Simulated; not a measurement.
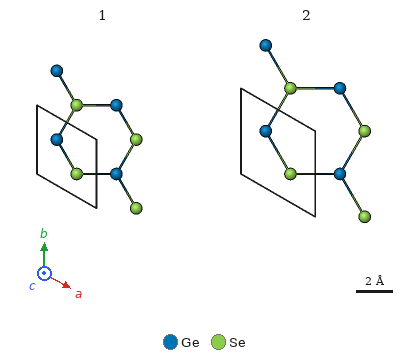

Two geometries of crystalline GeSe (built on the wurtzite type), drawn at one scale. One is the start of a relaxation, the other its converged end. A ball-and-stick model of the cell of the calculation, repeated 2 × 2 × 1 with one cell outlined, seen along the c axis.

Level of theory: DFT, PBE, plane waves, PAW. (plane-wave cutoff 420 eV; k-point mesh 12 × 12 × 4; occupations fermi dirac; smearing width 0.02 eV; no spin polarisation; cell and atoms relaxed; force threshold 0.005 eV/Å)

Q: Which geometry has the lower energy?

A: Structure 2 is the relaxed one. The largest moves relative to the cell, 0.20 Å, are those of Ge and Se atoms. Largest moves by element: Se 0.20 Å, Ge 0.20 Å. Cell: a = b 3.840 → 4.786 Å (+24.6 %), c 6.270 → 5.880 Å (−6.2 %). Volume +45.7 %. Near-neighbour distances that change, for instance: Ge–Se 2.351 → 2.783 Å, Ge–Se 2.351 → 2.606 Å. Bond angles that change, for instance: Se–Ge–Se 109.5° → 96.9°, Ge–Se–Ge 109.5° → 96.9°, Ge–Se–Ge 109.5° → 118.6°. The space group stays P6_3mc (No. 186). After 14 accepted moves (17 points after the start) the energy has fallen by 4.156 eV per cell of the calculation. The largest force component goes from 0.22 to 0.00072 eV/Å. The pressure goes from 37.53 to 0.00 GPa. The line search rejected the trial step at point 11 of the run, counted from 0. The SCF was repeated twice at an unchanged geometry on a basis and grid sized afresh for the cell, which shifted the energy by 0.188 eV per cell of the calculation at most.

Time and hardware: the PBE relaxation behind this (4 atoms in its input) took 2.7 min on 2 threads of Arm Neoverse V1, with a peak memory of 0.43 GiB. Launch command: `dft run input.yaml --threads 2 --pin off --max-ram 2211MiB --backend cpu --events-out ev --progress --plain --runs-dir out`. The host was shared, so the time is rough. The program was a development build.
